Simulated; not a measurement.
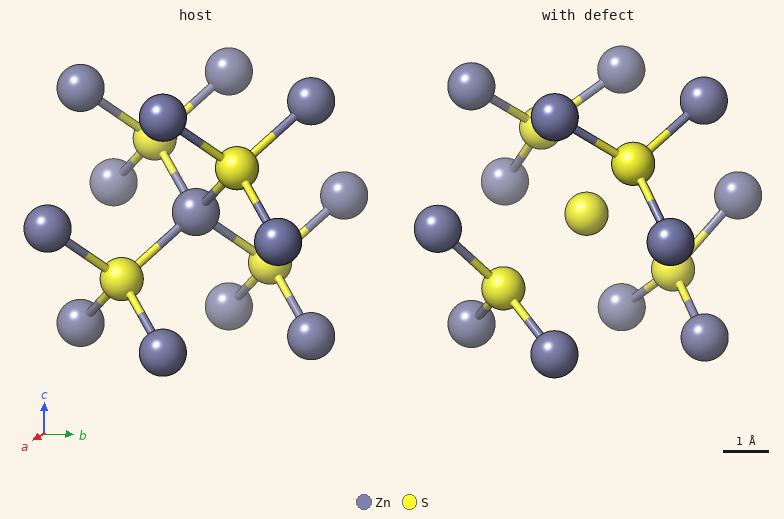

Left: perfect ZnS. Right: the same region with one point defect, after relaxing the atoms in a supercell of 64 sites. A ball-and-stick model of the atoms within 3.8 Å of one point, seen slightly off an axis.

All numbers below come from an electronic-structure code, DFT, PBEsol, PAW, plane waves. Settings: plane-wave cutoff 420 eV; k-point mesh 1 × 1 × 1; mesh shifted by (0.25, 0.25, 0.25); collinear spin. Fermi-Dirac smearing of 0.01 eV. A uniform background neutralises the charged cell. The axes drawn are those of the host's conventional cell.

> Which defect is it?

A zinc atom is replaced by sulfur.

The charge state of the cell is −1.

> What does the relaxation do around it?

In the host the Zn atom has 4 S at 2.32 Å; the S atom ends with 4 S at 2.62 to 2.63 Å. Of the host's atoms, a sulfur atom moves furthest from its site, by 0.33 Å. The S atom itself moves about 0.08 Å from where it was put, the exact value depending on how a shift of the host is counted. The cell's net moment is 3.00 μB.

Limits of the set-up: the cell is charged, on a uniform background, and energies carry no finite-size correction.

Run time: the PBEsol relaxation behind this (64 atoms in its input) took 12 s on one NVIDIA GB300 GPU, with 8 threads of Arm Neoverse V2. Launch command: `dft run in.yaml --threads 8 --pin off --max-ram 118750MiB --runs-dir r --events-out ev --progress --plain --backend cuda --devices 0,`. The machine was shared, and the program was a development build.
